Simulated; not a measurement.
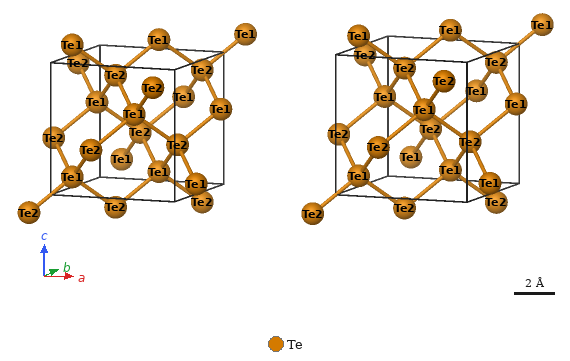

Two geometries of crystalline Te (a generated structure, set up in Fd-3m), drawn at one scale. One is the start of a relaxation, the other its converged end. A ball-and-stick model of the conventional cell (4 times the calculation's cell), seen slightly off an axis. Lengths and directions refer to the drawn axes.

The calculation used DFT, PBE, plane waves (420 eV) with PAW, scalar-relativistic. (plane-wave cutoff 420 eV; k-point mesh 8 × 8 × 8; occupations fermi dirac; smearing width 0.1 eV; no spin polarisation; cell and atoms relaxed; force threshold 0.01 eV/Å; at most 60 steps)

> Which of the two is the end point?

The right one is the relaxed one. Phase: diamond. The energy falls by 135 meV per atom in 3 accepted moves (4 points after the start). All forces vanish by symmetry, so only the cell relaxes. Pressure: 6.76 GPa at the start and −0.01 GPa at the end. At 1 point the geometry stayed and the basis and grid were re-selected for the new cell (energy shift of 0.7 meV per atom at most each time). The atoms keep their places relative to the cell (all moves are under 0.005 Å). The volume changes by +19.2 %, with a = b = c 6.778 → 7.187 Å (+6.0 %). Some distances before and after: Te1–Te2 2.935 → 3.112 Å. The space group stays Fd-3m (No. 227). Cost: 17 s on 1 thread of Intel(R) Xeon(R) Platinum 8259CL CPU @ 2.50GHz (Skylake/Cascade Lake), on a shared host, peak memory 0.56 GiB.
